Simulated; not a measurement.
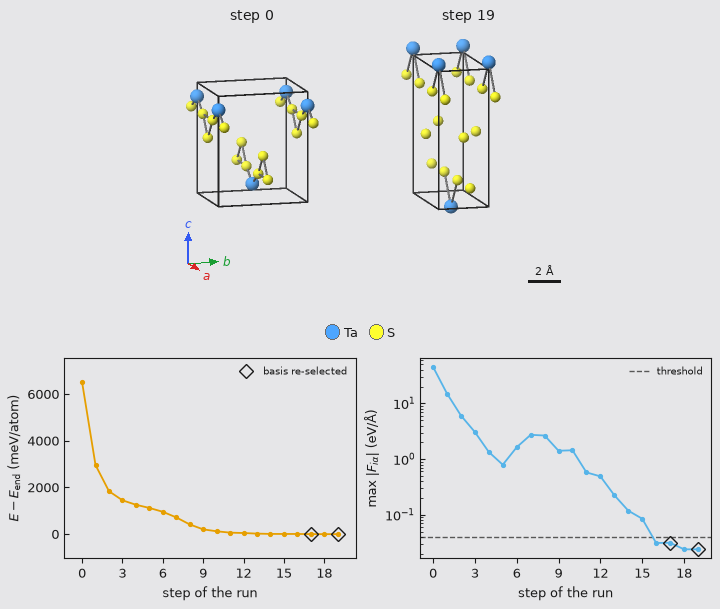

First and last geometry of a relaxation of solid TaS3 (built on the random type) (coarse preliminary run), with the history of the run. Style: ball-and-stick. Shown: the cell of the calculation, slightly off an axis.

Case: random cell with space group Pmmn (No. 59).

These are results of DFT PBE, scalar-relativistic, plane waves, PAW, not measurements.

Input file:
```yaml
crystal:
  lattice:
    - [4.9489137012, 0.0, 0.0]
    - [0.0, 5.7985824733, 0.0]
    - [0.0, 0.0, 7.0311648793]
  atoms:
    - { symbol: Ta, position: [0.0, 0.0, 0.8752307929] }
    - { symbol: Ta, position: [0.5, 0.5, 0.1247692071] }
    - { symbol: S, position: [0.2744551122, 0.0, 0.75] }
    - { symbol: S, position: [0.7255448878, 0.0, 0.75] }
    - { symbol: S, position: [0.2255448878, 0.5, 0.25] }
    - { symbol: S, position: [0.7744551122, 0.5, 0.25] }
    - { symbol: S, position: [0.5, 0.0, 0.5616894904] }
    - { symbol: S, position: [0.0, 0.5, 0.4383105096] }
basis:
  ecutwfc: 420
kpoints:
  mp_grid: { grid: [4, 4, 4] }
hamiltonian:
  xc: pbe
scf:
  occupations: { method: gaussian, width: 0.1 }
  lower_state_search: "off"
output:
  forces: true
  stress: true
  eigenvalues: true
relax:
  adjacent_minimum: "off"
  f_tol: 0.04
  max_steps: 70
  cell: { stress_tol: 0.4 }
```

Run as
```bash
dft run input.yaml --threads 1 --pin off --max-ram 2560MiB --backend cpu --events-out ev --progress --plain --runs-dir out
```

Question: Did the run converge, and what did it change?

Answer: It converged. After 17 accepted moves (19 points after the start) the energy has fallen by 6517 meV per atom. Largest force component: 45 eV/Å at the start, 0.024 eV/Å at the end. The pressure goes from 96.01 to −0.05 GPa. The SCF was repeated twice at an unchanged geometry on a basis and grid sized afresh for the cell, which shifted the energy by 7.0 meV per atom at most. The largest moves relative to the cell, 1.52 Å, are those of Ta1 and Ta2. Ta2 goes along −c. By element the largest moves are Ta 1.52 Å, S 0.68 Å. Cell: a 4.949 → 5.933 Å (+19.9 %), b 5.799 → 3.258 Å (−43.8 %), c 7.031 → 8.787 Å (+25.0 %). Volume −15.8 %. Among the contacts that change: Ta1–Ta1 5.799 → 3.258 Å, Ta1–S5 4.074 → 2.448 Å, S3–S7 1.732 → 3.311 Å, Ta1–S3 1.619 → 2.468 Å. New bonds form: Ta1–S5 (4.07 → 2.45 Å), Ta1–S6 (4.07 → 2.45 Å), Ta2–S3 (4.07 → 2.45 Å), Ta2–S4 (4.07 → 2.45 Å). Bonds break: S3–S7 (1.73 → 3.31 Å), S4–S7 (1.73 → 3.31 Å), S5–S8 (1.73 → 3.31 Å), S6–S8 (1.73 → 3.31 Å). Bond angles that change, for instance: S3–Ta1–S4 114.1° → 75.4°. The space group stays Pmmn (No. 59). The run took 4.5 min on 1 thread of Arm Neoverse V2, on a shared host, peak memory 0.5 GiB.
